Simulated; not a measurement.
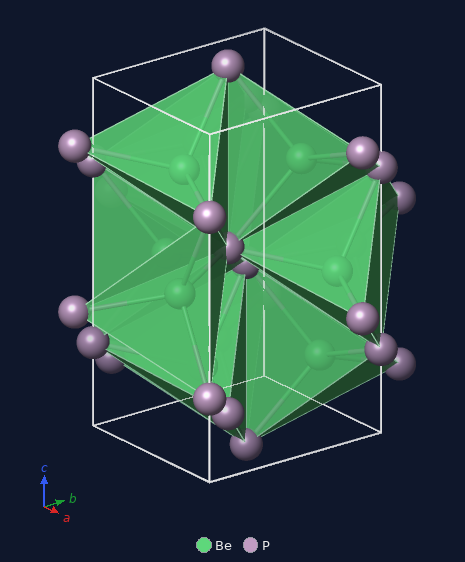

Polyhedral representation of a periodic structure, projected slightly off an axis. The wireframe shows the conventional unit cell. Some atoms of the next cells are drawn as well.

Be₃P₂, space group R32 (No. 155), a = 5.594 Å, b = 5.594 Å, c = 6.872 Å, α = 90.00°, β = 90.00°, γ = 120.00°. The structure comes from a structure type filled with these elements by a generator (whether the compound takes this form wasn't checked). Earlier steps of the study may have refined or changed the cell and positions. It was the input of a calculation with the program.

This one geometry was computed with an electronic-structure code (DFT, plane waves, PAW) at three levels of theory: LDA, PBE and r2SCAN.

### Which level gives the highest pressure at this volume, and what does that say about its equilibrium volume?

Highest: r2SCAN (0.5 GPa), which points to the largest equilibrium volume. Lowest, with the smallest volume: LDA (-4.5 GPa). Levels within 0.5 GPa of each other can't be told apart.

### How does the band gap change with the level of theory?

All levels give a metal.

### Collect the results in a table.

| level | cutoff (eV) | k-mesh of the run's cell | gap (eV) | pressure (GPa) |
| --- | --- | --- | --- | --- |
| LDA | 420 | 12×12×12 | metal | -4.5 |
| PBE | 420 | 12×12×12 | metal | 0.0 |
| r2SCAN | 500 | 12×12×12 | metal | 0.5 |

Gaps are taken on the k-mesh, the band path or extra points of each run.

Wall times with 5 atoms in the input: LDA single point, 2.3 min; PBE single point, 2.5 min; r2SCAN single point, 3.4 min. They ran on one thread of Arm Neoverse V1. Launch command: `dft run input.yaml --threads 1 --pin off --max-ram 2560MiB --backend cpu --events-out ev --progress --plain --runs-dir out`. Each time covers all that its run computed. The hosts were shared, and the program was a development build.
